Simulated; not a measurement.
```
Ca Ga N
1.0
     3.42386    0.00000    0.00000
     0.00000    3.42386    0.00000
     0.00000    0.00000    7.32149
Ca Ga N
2 2 2
Direct
  0.00000 0.50000 0.34991
  0.50000 0.00000 0.65009
  0.00000 0.50000 0.92147
  0.50000 0.00000 0.07853
  0.00000 0.50000 0.67076
  0.50000 0.00000 0.32924
```

Space group P4/nmm; a generated structure, not necessarily the stable one; changed on purpose from its base cell (volume × 0.88, shape and atoms relaxed); computed pressure about 13 GPa in this cell.

Method: DFT PBE, scalar-relativistic, plane waves, PAW.

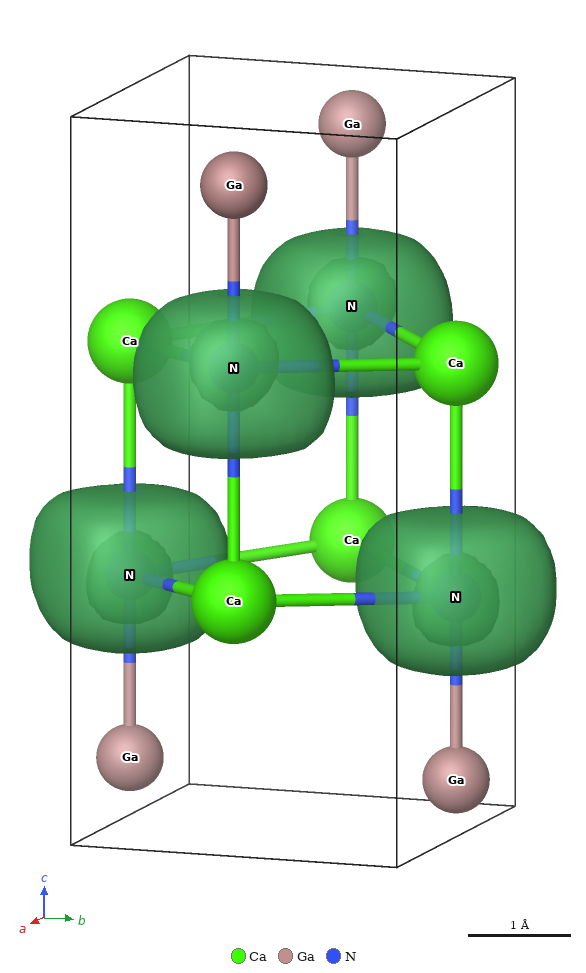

CaGaN. Isosurface of the ELF at 0.7 (green), seen slightly off an axis. Core shells and regions of very low density are left out. Sticks mark near contacts.

### What do the ELF domains correspond to?

The ELF exceeds this value in two regions wrapped around N (the valence shell of each), counted in one cell of 6 atoms. Any copies at cell faces, edges or corners count once. Along the contacts the grid gives the following. Ga–N (1.84 Å): the ELF peaks at about 0.80 in the valence shell of N, 0.6 Å from its nucleus, and is about 0.50 at the midpoint. Ca–N (2.35 Å): the ELF peaks at about 0.85 in the valence shell of N, 0.7 Å from its nucleus, and is about 0.10 at the midpoint (no shared electron pair shows on this line).

### Does the calculation give a band gap?

It has no gap at the Fermi level at this level of theory.

The PBE fixed-volume relaxation behind this (6 atoms in its input) took 34 s (wall time) on one thread of Arm Neoverse V2, with a peak memory of 0.41 GiB. Command: `dft run input.yaml --threads 1 --pin off --max-ram 2560MiB --backend cpu --events-out ev --progress --plain --runs-dir out`. The host was shared, and the program was a development build.
